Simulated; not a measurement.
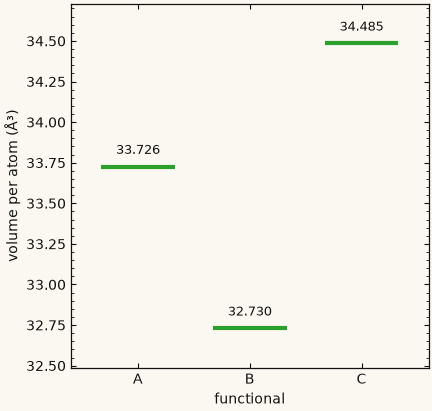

The figure shows the volume per atom by functional for SnSe. The labels are replaced by letters. In alphabetical order the cases are: PBE; PBEsol; r2SCAN.

Computed with an electronic-structure code: relaxed lattice of one prototype by several density functionals, zero stress, symmetry kept, spin-unpolarised plane waves.

- prototype: h-MgO (five-fold)
- atoms in cell: 4
- periodic directions: 3

Question: Which letter stands for which functional?

Answer: A: r2SCAN (33.7 Å³); B: PBEsol (32.7 Å³); C: PBE (34.5 Å³).

Timing: 3 timed runs behind this (inputs of 4 atoms) took 16 to 34 s of wall time each, on 2 threads of Intel Xeon at 2.7 GHz. The hosts were shared with other jobs. The program was a development build.
